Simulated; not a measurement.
```xyz
8
Lattice="4.2902 0.0000 0.0000 0.0000 0.0000 -4.2902 0.0000 4.2902 0.0000" Properties=species:S:1:pos:R:3 pbc="T T T"
Li    2.1451    0.0000   -2.1451
Li    0.0000    2.1451   -2.1451
Li    0.0000    0.0000    0.0000
Li    2.1451    2.1451    0.0000
H     1.0726    1.0726   -3.2177
H     3.2177    3.2177   -3.2177
H     3.2177    1.0726   -1.0726
H     1.0726    3.2177   -1.0726
```

Space group F-43m; started from the zincblende prototype, which need not be the ambient phase.

Computed with DFT, PBEsol, plane waves, PAW.

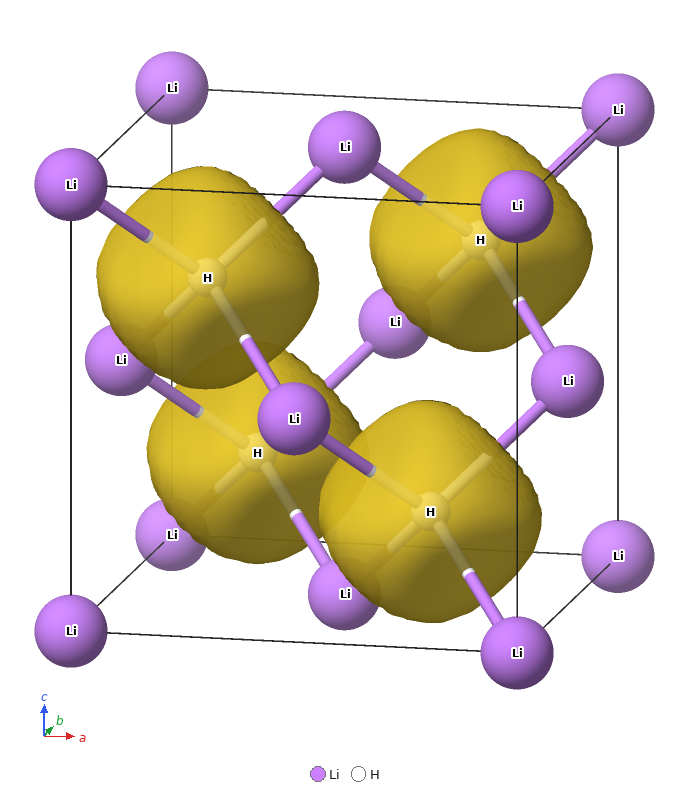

LiH. Isosurface of the electron localisation function at 0.8 (yellow), seen slightly off an axis. Only the valence region is drawn (cores and ρ < 0.01 e/Å³ removed). Sticks mark near contacts.

Describe the localisation domains.

Answer. The ELF exceeds this value in four regions around hydrogen nuclei, counted in one cell of 8 atoms. Any copies at cell faces, edges or corners count once.

Values along some short contacts:
Li–H (1.86 Å): the ELF climbs to about 1 towards the hydrogen (an ionic contact to a hydride ion).

The PBEsol single point behind this (2 atoms in its input) took 0.68 s on 4 threads of Arm Neoverse N1. The command was `dft run input.yaml --threads 4 --pin off --max-ram 3686MiB --backend cpu --events-out ev --progress --plain --runs-dir out`. The host was shared, so the time is rough. The program was a development build.
